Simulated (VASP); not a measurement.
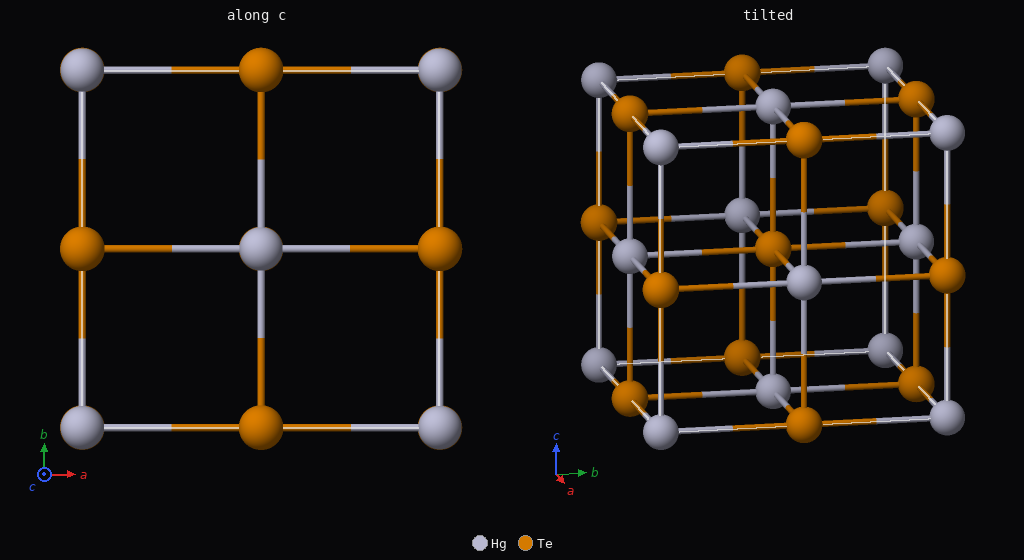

Ball-and-stick drawing of the structure, looking along the c axis and slightly off an axis. The conventional unit cell is outlined; an atom on or near a face, edge or corner is repeated at each equivalent position.

HgTe, space group Fm-3m (No. 225), a = 6.09 Å, b = 6.09 Å, c = 6.09 Å, α = 90.00°, β = 90.00°, γ = 90.00°.

Results below were computed with DFT, r2SCAN, plane waves, PAW (VASP); the settings were 520 eV cutoff, k-points about 0.22 Å⁻¹ apart, Fermi-Dirac smearing of 0.02 eV.

> What is the band gap, if any?

No gap: in this calculation bands cross the Fermi level.

> What is the pressure at this volume?

The computed pressure is 0.4 GPa (compressed: it would expand).

The cell started as a structure type filled with these elements by a generator (whether the compound takes this form wasn't checked). Earlier steps of the study may have refined or changed the cell and positions. It was the input of a calculation with VASP.

Time and hardware: the r2SCAN single point behind this (2 atoms in its input) needed 63 s (wall time) on one MPI rank of Intel Xeon Platinum 8488C. Launch command: `mpirun -np 1 vasp_std`. The host was shared with other jobs, which can slow a run.
